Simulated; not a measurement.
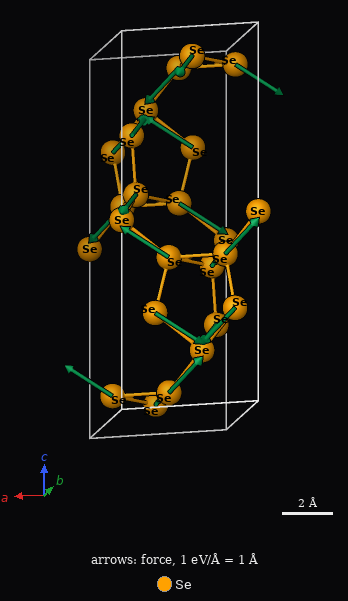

Starting geometry of solid Se (a generated structure, set up in R-3m) (coarse preliminary run) with the computed forces as green arrows. A ball-and-stick model of the conventional cell (3 times the calculation's cell), seen from a free direction. Lengths and directions refer to the drawn axes.

These are results of DFT PBE, scalar-relativistic, plane waves, PAW, not measurements.

Input file:
```yaml
crystal:
  lattice:
    - [2.87704631, 1.66106346, 5.20039205]
    - [-2.87704631, 1.66106346, 5.20039205]
    - [0.0, -3.32212692, 5.20039205]
  atoms:
    - { symbol: Se, position: [0.98254471, 0.39716025, 0.39716025] }
    - { symbol: Se, position: [0.39716025, 0.98254471, 0.39716025] }
    - { symbol: Se, position: [0.39716025, 0.39716025, 0.98254471] }
    - { symbol: Se, position: [0.01745529, 0.60283975, 0.60283975] }
    - { symbol: Se, position: [0.60283975, 0.01745529, 0.60283975] }
    - { symbol: Se, position: [0.60283975, 0.60283975, 0.01745529] }
    - { symbol: Se, position: [0.5, 0.5, 0.5] }
basis:
  ecutwfc: 420
kpoints:
  mp_grid: { grid: [6, 6, 6] }
hamiltonian:
  xc: pbe
scf:
  occupations: { method: gaussian, width: 0.1 }
  lower_state_search: "off"
output:
  forces: true
  stress: true
  eigenvalues: true
relax:
  adjacent_minimum: "off"
  f_tol: 0.04
  max_steps: 70
  cell: { stress_tol: 0.4 }
```

Run as
```bash
dft run input.yaml --threads 1 --pin off --max-ram 2560MiB --backend cpu --events-out ev --progress --plain --runs-dir out
```

### What follows when this structure is relaxed?

It isn't relaxed: the largest force vector, on Se atoms, is 2.37 eV/Å. The atoms end up moving mostly along the starting forces (cosine between the two patterns 1.00). Over 20 accepted moves (22 points after the start) the energy falls by 1087 meV per atom. Largest force component: 2 eV/Å at the start, 0.036 eV/Å at the end. Pressure: 35.62 GPa at the start and 0.17 GPa at the end. The SCF was repeated twice at an unchanged geometry on a basis and grid sized afresh for the cell, which shifted the energy by 34.3 meV per atom at most. The largest moves relative to the cell, 0.27 Å, are those of Se1, Se2, Se3, Se4, Se5 and Se6. Se1 goes roughly along [−3 −1 −1]. The drawn cell changes as follows: a = b 5.754 → 7.927 Å (+37.8 %), c 15.601 → 13.527 Å (−13.3 %); the volume changes by +64.5 %. Near-neighbour distances that change, for instance: Se1–Se2 2.386 → 3.689 Å, Se1–Se7 2.420 → 2.686 Å, Se1–Se4 2.389 → 2.313 Å. Near contacts open: Se1–Se2 (2.39 → 3.69 Å), Se1–Se3 (2.39 → 3.69 Å), Se2–Se3 (2.39 → 3.69 Å), Se4–Se5 (2.39 → 3.69 Å). Bond angles that change, for instance: Se1–Se7–Se2 88.2° → 104.1°, Se1–Se7–Se5 91.8° → 75.9°, Se3–Se6–Se7 112.8° → 106.5°. The space group stays R-3m (No. 166).

Cost: the PBE cell relaxation behind this (7 atoms in its input) took 10 min of wall time on one thread of Arm Neoverse V1, with a peak memory of 0.68 GiB. The host was shared with other jobs. The program was a development build.
